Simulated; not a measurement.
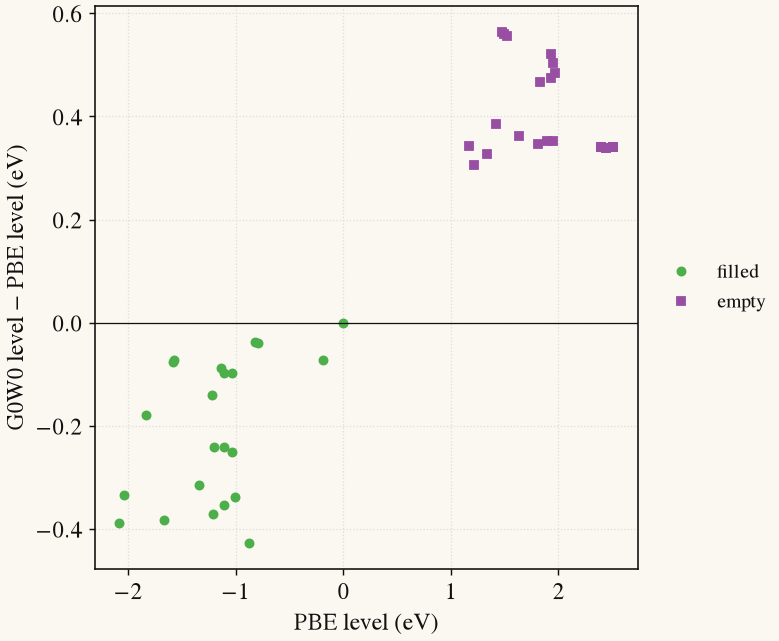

Change of each level from PBE to G0W0 against its PBE energy, both sets counted from their own valence top.

System: MoSe$_{2}$, space group R3m, 3 atoms in the primitive cell, relaxed with r2SCAN+rVV10; a = 3.308 Å, c = 19.599 Å (hexagonal axes). Starting point: PBE, built-in PAW set, no spin polarisation, no spin-orbit coupling, 4×4×4 k mesh, 420 eV cutoff, fixed occupations. Many-body step: G0W0 with empty bands 100, screening cutoff 80 eV and frequency treatment contour deformation.

> By how much does the gap open?

Over the k points that were corrected, the smallest gap goes from 1.17 eV in PBE (Z to (0.00, 0.25, −0.25)) to 1.52 eV in G0W0 (Z to (0.00, 0.25, −0.25)), a change of +0.35 eV (+29 %).

> What are the quasiparticle weights at the band edges?

The quasiparticle weight (renormalisation factor) lies between 0.72 and 0.76 for the top filled and first empty levels.

> Is the correction a rigid shift of the empty levels?

Counted from the valence top, the lowest empty level moves by +0.35 eV at (0.00, 0.25, −0.25), +0.34 eV at Z and +0.56 eV at F; over the 11 points that were corrected the shifts run from +0.31 to +0.57 eV: a spread of 0.26 eV on a mean of 0.40 eV, so one scissor shift doesn't describe this level. Only two empty levels a point were corrected, so a higher one could drop under them. The top filled level also moves against the valence top, by −0.34 eV at L.

| k point | PBE direct gap (eV) | G0W0 direct gap (eV) |
| --- | --- | --- |
| (0.00, 0.25, −0.25) | 1.97 | 2.35 |
| Z | 2.51 | 2.85 |
| F | 2.51 | 3.33 |

The k mesh is coarse (spacing up to 0.55 Å⁻¹), so the values aren't converged. Spin-orbit coupling is left out, which matters for Mo and Se. Bands, cutoffs and mesh are finite, so these values aren't at the basis limit.

Cost: the run behind this (3 atoms in its input) took 2.5 min of wall time on 2 threads (processor not recorded). Launch command: `dft run input.yaml --threads 2 --pin off --max-ram 3686MiB --backend cpu --events-out ev --progress --plain --runs-dir out`. The program was a development build.
